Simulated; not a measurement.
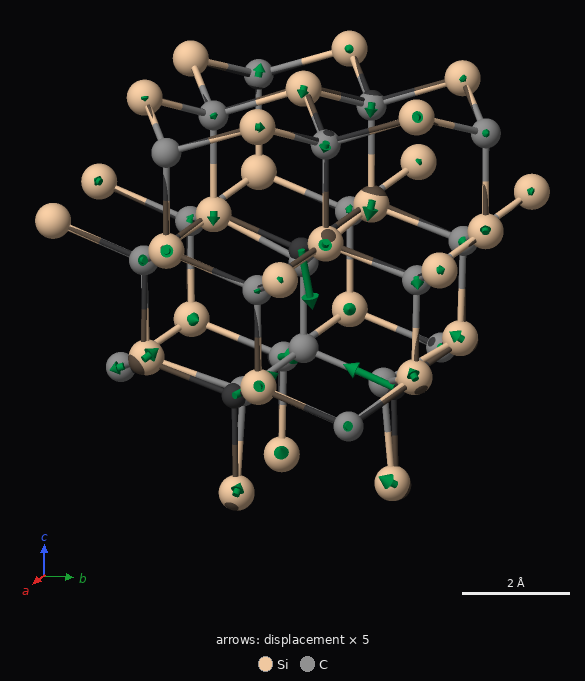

This is a relaxation of a defect cell of composition Si47C49. The starting structure is drawn faded, the final one solid; green arrows show the displacements, 5 times their true length.

The picture is a ball-and-stick view of the atoms within 5.0 Å of the atom that moves most (axes of the cell of the calculation (origin shifted)), seen slightly off an axis.

The calculation used DFT, PBEsol, PAW, plane waves. (plane-wave cutoff 420 eV; k-point mesh 1 × 1 × 1; mesh shifted by (0.25, 0.25, 0.25); no spin polarisation; atoms relaxed in a fixed cell; force threshold 0.03 eV/Å; at most 80 steps)

Describe the change and its energy.

Answer. Over 4 geometry steps the energy falls by 2.782 eV per cell of the calculation. The largest force component goes from 2.7 to 0.011 eV/Å. The atom that moves furthest is a C atom (0.25 Å roughly along [−1 0 −3]). Largest moves by element: C 0.25 Å, Si 0.08 Å. The cell stays as it was. Some distances before and after: C–C 1.910 → 1.661 Å, C–C 1.886 → 1.660 Å, C–C 1.852 → 1.652 Å, C–Si 1.833 → 1.928 Å. Among the angles between lasting bonds that change: Si–C–Si 113.0° → 104.0°, Si–C–Si 111.2° → 104.0°, C–Si–C 108.0° → 114.6°.

The PBEsol relaxation behind this (96 atoms in its input) took 4.7 s of wall time on one NVIDIA GB200 GPU, with 8 threads of Arm Neoverse V2. Launch command: `dft run in.yaml --threads 8 --pin off --max-ram 118750MiB --runs-dir r --events-out ev --progress --plain --backend cuda --devices 0, --max-vram 170GiB`. The host was shared, so the time is rough. The program was a development build.
